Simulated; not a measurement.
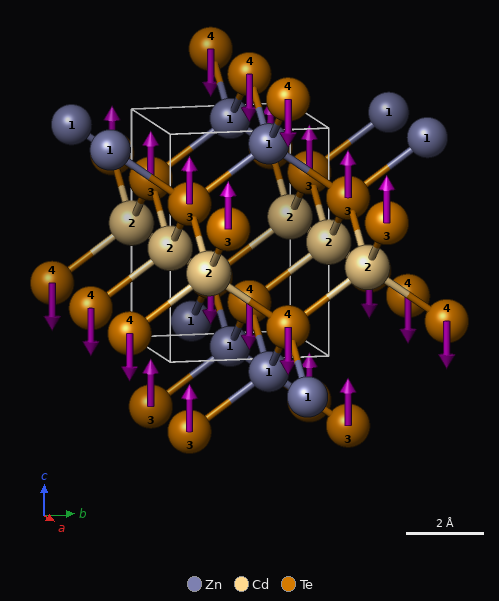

A relaxation of a crystal of ZnCdTe₂ (a generated structure, set up in P-4m2) (coarse preliminary run). The starting structure is drawn; purple arrows show the displacements (the part carried along by the change of the cell is left out), magnified 10 times.

A ball-and-stick model of the cell of the calculation, repeated 2 × 1 × 1 with one cell outlined, seen slightly off an axis.

The calculation used DFT PBE, scalar-relativistic, plane waves, PAW. Set-up: plane-wave cutoff 420 eV; k-point mesh 4 × 4 × 4; occupations gaussian; smearing width 0.1 eV; no spin polarisation; cell and atoms relaxed; force threshold 0.04 eV/Å; at most 70 steps.

Describe the change and its energy.

Over 4 accepted moves (5 points after the start) the energy falls by 239 meV per atom. The largest force component goes from 1.7 to 0.0043 eV/Å. The pressure goes from 13.04 to 0.05 GPa. The SCF was repeated once at an unchanged geometry on a basis and grid sized afresh for the cell, which shifted the energy by 1.5 meV per atom at most. The largest moves relative to the cell, 0.13 Å, are those of Te3 and Te4. Te4 goes along −c. Cd and Zn stay in place. The drawn cell changes as follows: a = b 4.240 → 4.529 Å (+6.8 %), c 5.996 → 6.389 Å (+6.5 %); the volume changes by +21.6 %. Among the contacts that change: Cd2–Te3 2.596 → 2.846 Å, Zn1–Te3 2.596 → 2.700 Å. Among the angles between lasting bonds that change: Zn1–Te4–Zn1 109.5° → 114.0°, Te3–Zn1–Te3 109.5° → 114.0°, Cd2–Te4–Cd2 109.5° → 105.4°. The space group stays P-4m2 (No. 115).

Time and hardware: the PBE cell relaxation behind this (4 atoms in its input) needed 59 s of wall time on one thread of Intel Xeon at 2.7 GHz, with a peak memory of 0.43 GiB. Launch command: `dft run input.yaml --threads 1 --pin off --max-ram 2560MiB --backend cpu --events-out ev --progress --plain --runs-dir out`. The host was shared, and the program was a development build.
